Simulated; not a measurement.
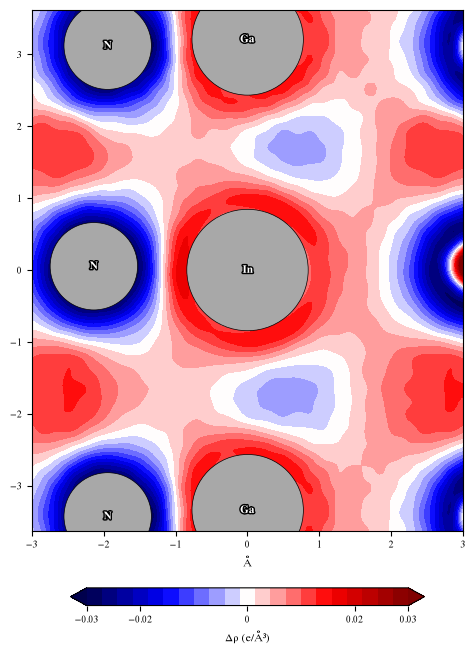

InGa3N4. Difference of the valence pseudo-densities of two functionals at the same geometry, on the (010) plane of the calculation cell: one of PBEsol and r2SCAN less the other.

Both computed with an electronic-structure code (plane waves, PAW), on the same k-point mesh. Grey discs cover the atomic cores.

```xyz
16
Lattice="0.0000 0.0000 -5.3028 3.2770 5.6760 0.0000 3.2703 -5.6721 0.0000" Properties=species:S:1:pos:R:3 pbc="T T T"
In    1.5943   -0.9204   -0.0026
Ga    3.2714   -3.8090   -0.0052
Ga    3.2683    1.8970   -0.0197
Ga    4.9344   -0.9286   -0.0052
In    3.3146   -1.9137   -2.6540
Ga    1.6374    0.9749   -2.6566
Ga    4.9175    0.9449   -2.6711
Ga    3.2514    3.7705   -2.6566
N     1.5417   -0.8901   -3.1681
N     3.2681   -3.9109   -3.3606
N     3.2820    1.8892   -3.3348
N     5.0210   -0.8748   -3.3606
N     3.3671   -1.9440   -0.5168
N     1.6407    1.0768   -0.7092
N     4.9039    0.9527   -0.6834
N     3.1648    3.7167   -0.7092
```

Question: Which was subtracted from which, and what does the map show?

Answer: It is PBEsol less r2SCAN. Against r2SCAN, PBEsol gives more density around In (+0.013 e/Å³ on average at 1.1 Å from the nucleus), more density around Ga (+0.010 e/Å³ on average at 1.0 Å from the nucleus), less density around N (−0.019 e/Å³ on average at 0.8 Å from the nucleus) and a change of +0.010 e/Å³ at the midpoint of In–N.

Timing: of two timed runs behind this (inputs of 16 atoms), the shorter needed 71 s of wall time and the longer 85 s, on 4 threads of Arm Neoverse V1 or Intel Xeon Platinum 8259CL (Skylake/Cascade Lake). Among them: PBEsol cell relaxation, 85 s. Launch command: `dft run input.yaml --threads 4 --pin off --max-ram 10240MiB --backend cpu --events-out ev --progress --plain --runs-dir out`. The hosts were shared, so the times are rough. The program was a development build.
